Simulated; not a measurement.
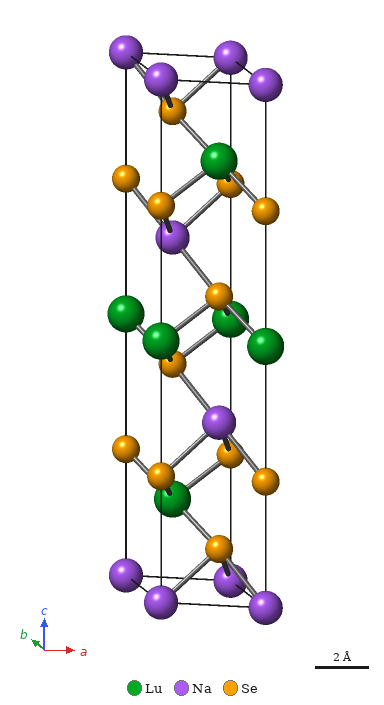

Ball-and-stick drawing of the structure, looking slightly off an axis. Atoms at the boundary of the conventional unit cell (the box) are drawn once for each face, edge or corner they touch. Cell: a = 4.06 Å, b = 4.06 Å, c = 20.69 Å, α = 90.00°, β = 90.00°, γ = 120.00°.

About the cell: it is a generated cell, made by putting these elements into a known structure type (the compound may or may not exist in this form), and it is unrelaxed. It was run through an electronic-structure code as a DFT input.

### What structure is drawn here?

The solid is NaLuSe$_{2}$. The symmetry is that of R-3m (No. 166), on a rhombohedral (trigonal R) lattice. Type of structure: α-NaFeO₂ type. Cell content 3 Na, 3 Lu, 6 Se; Z = 3. Around each Lu lie six Se in an octahedral arrangement at about 2.8 Å. Na sits among six Se in a distorted octahedral arrangement at about 3.0 Å. The neighbours of Se are three Lu and three Na in a distorted octahedral arrangement (about 2.8 Å to Lu, 3.0 Å to Na). With all bonds counted the structure is a three-dimensional framework. Leaving out the bonds to Na, what remains is LuSe2 layers parallel to (001).

Computational set-up: unnamed code, DFT, PAW plane waves, PBE, a 420 eV plane-wave basis, k-points about 0.26 Å⁻¹ apart, cold smearing of 0.14 eV, no spin polarisation.

### Is the electronic structure metallic or gapped?

A semiconductor at this level, with a gap of 1.93 eV on the k-mesh.

### List the Bader charges.

Na +0.84 e; Lu +1.84 e; Se -1.34 e.

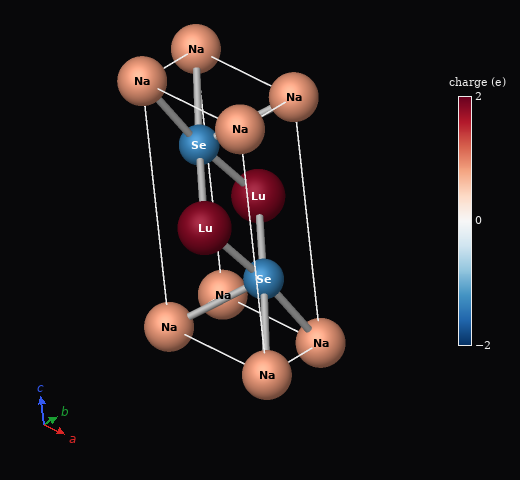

The atoms coloured by those charges. The run's cell of 4 atoms is drawn, so axes and origin can differ from the first picture.

### Does this geometry sit at a stationary point of the energy?

No. The largest force is 0.22 eV/Å, on Se. The pressure is 1.3 GPa, so the cell would expand.

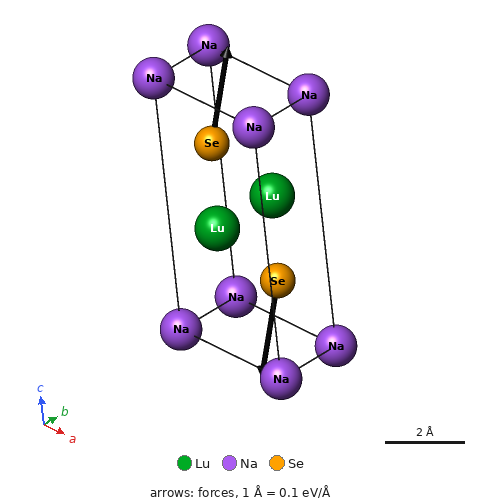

The forces as arrows. The run's cell of 4 atoms is drawn, so axes and origin can differ from the first picture.

Timing: the run behind this (4 atoms in its input) took 78 s on one thread (processor not recorded). The program was a development build.
